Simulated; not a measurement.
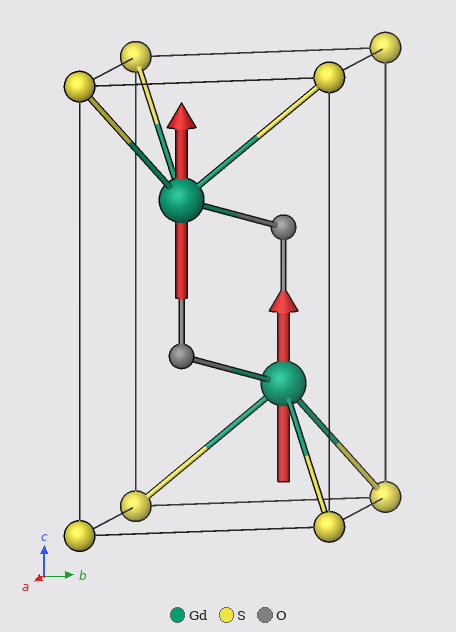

Structure drawing (ball-and-stick), viewed slightly off an axis. The edges of the simulation cell are marked. Arrows are the site magnetic moments above 0.25 μB (those induced on non-metal atoms are left out); longer means larger, in their computed directions (spin part only); red points roughly along the largest moment (counted as +), blue roughly against it and purple across it.

This is the state reached for Gd2SO2. The calculation: unnamed code, DFT PBE, spin-orbit coupling, plane waves, PAW, with wavefunction cutoff 420 eV, the zone sampled with 8×8×4 points, Gaussian smearing of 0.05 eV, spinor wavefunctions.

**Classify the order and state the moments.**

Ferromagnetic (within this cell). Site moments: 2 Gd +6.6 μB. The net spin moment of the whole cell is 13.9 μB, including what lies between the atoms and on sites without an arrow.

Starting structure: a structure type known for this compound. It was relaxed at fixed volume with DFT PBE, spin-orbit coupling, plane waves, PAW.

The PBE fixed-volume relaxation with spin-orbit coupling behind this (5 atoms in its input) took 59 s of wall time on 4 threads of Intel Xeon Platinum 8259CL (Skylake/Cascade Lake), with a peak memory of 1.2 GiB. The host was shared, and the program was a development build.
